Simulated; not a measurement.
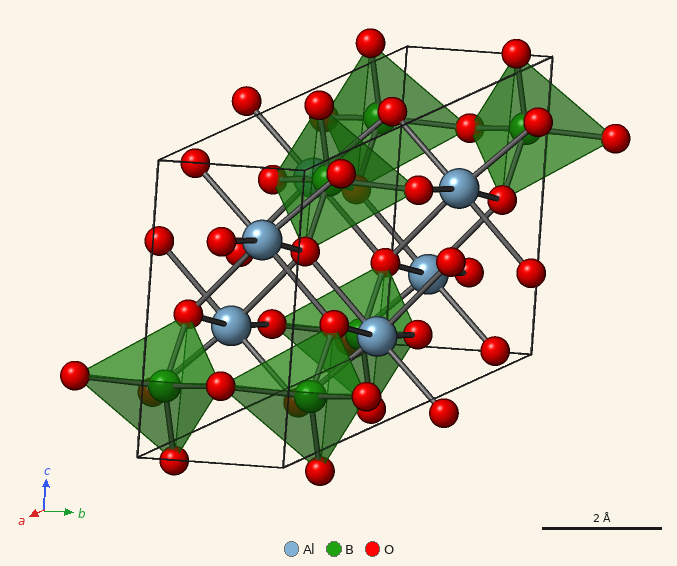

The structure above is drawn in polyhedral style and viewed slightly off an axis. The conventional unit cell is drawn as a box. Some neighbours outside the box are added.

AlBO3, space group C2/m (No. 12), a = 11.392 Å, b = 2.658 Å, c = 5.052 Å, α = 90.00°, β = 101.08°, γ = 90.00°. Source of the structure: a structure type filled with these elements by a generator (whether the compound takes this form wasn't checked). Earlier steps of the study, as a rule a relaxation of our own, may have changed the cell and positions, so they can lie some per cent off the listed ones. An electronic-structure calculation with the program was run on it.

This one geometry was computed with an electronic-structure code (DFT, plane waves, PAW) at four levels of theory: r2SCAN, HSE06, PBE and PBE0. It was relaxed beforehand with r2SCAN.

Question: Which level gives the highest pressure at this volume, and what does that say about its equilibrium volume?

Answer: Highest: PBE (7.4 GPa), which points to the largest equilibrium volume. Lowest, with the smallest volume: HSE06 (-1.7 GPa) and PBE0 (-1.7 GPa). Levels within 0.5 GPa of each other can't be told apart.

Question: How does the band gap change with the level of theory?

Answer: PBE: a gap of 6.27 eV, indirect; r2SCAN: a gap of 7.15 eV, indirect; HSE06: a gap of 8.32 eV, indirect; PBE0: a gap of 9.10 eV, indirect.

Question: Collect the results in a table.

Answer:
| level | cutoff (eV) | k-mesh of the run's cell | gap (eV) | pressure (GPa) |
| --- | --- | --- | --- | --- |
| r2SCAN | 500 | 10×10×6 | 7.15 | 0.0 |
| HSE06 | 420 | 6×6×4 | 8.32 | -1.7 |
| PBE | 420 | 10×10×6 | 6.27 | 7.4 |
| PBE0 | 420 | 6×6×4 | 9.10 | -1.7 |

Gaps are taken on the k-mesh, the band path or extra points of each run.

Wall-clock times with 10 atoms in the input: PBE band structure, 8.7 s; r2SCAN single point, 20 s; PBE0 single point, 2.4 min; HSE06 single point, 2.5 min. They ran on 4 threads of Arm Neoverse V1. Launch command: `dft run input.yaml --threads 4 --pin off --max-ram 6451MiB --backend cpu --events-out ev --progress --plain --runs-dir out`. This isn't a like-for-like benchmark. The hosts were shared, and the program was a development build.
